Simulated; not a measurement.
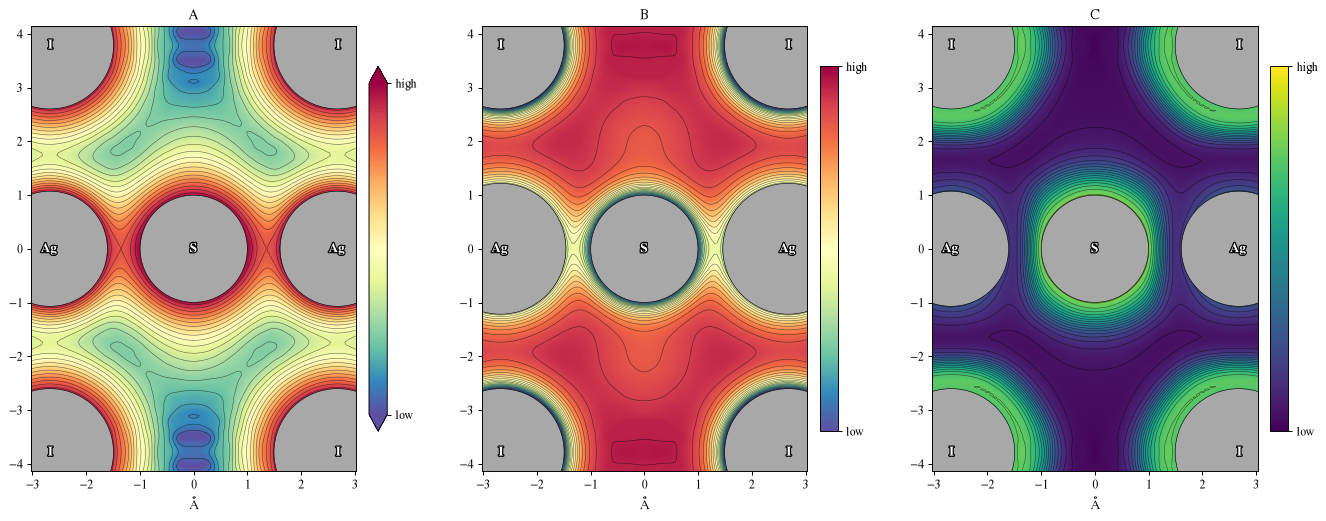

Ag3SI: 3 fields on the (101̄) plane of the conventional cell, with unlabelled colour scales. Grey discs cover the atomic cores.

Space group Pm-3m; a generated structure, not necessarily the stable one; changed on purpose from its base cell (volume × 1.000 of the coarse rest volume); computed pressure about −8 GPa in this cell.

Theory: DFT PBEsol, scalar-relativistic, plane waves, PAW.

Question: Which field does each panel show? The fields are: electron localisation function, electrostatic potential energy of an electron and valence pseudo-density.

Answer: Panel A: valence pseudo-density. Panel B: electrostatic potential energy of an electron (low next to the atoms, rising into the space between them). Panel C: electron localisation function. From the grid: Ag–S (2.68 Å): ρ is about 0.31 e/Å³ halfway; the ELF peaks at about 0.85 in the valence shell of S, 0.8 Å from its nucleus, and drops to about 0.15 between the two atoms. Ag–I (3.79 Å): ρ at the midpoint is about 0.06 e/Å³; the ELF peaks at about 0.75 in the valence shell of I, 1.3 Å from its nucleus, and drops to about 0.05 between the two atoms.

Timing: the PBEsol single point behind this (5 atoms in its input) took 41 s of wall time on one thread of Arm Neoverse N1, with a peak memory of 0.54 GiB. The command was `dft run input.yaml --threads 1 --pin off --max-ram 1228MiB --backend cpu --events-out ev --progress --plain --runs-dir out`. The host was shared, and the program was a development build.
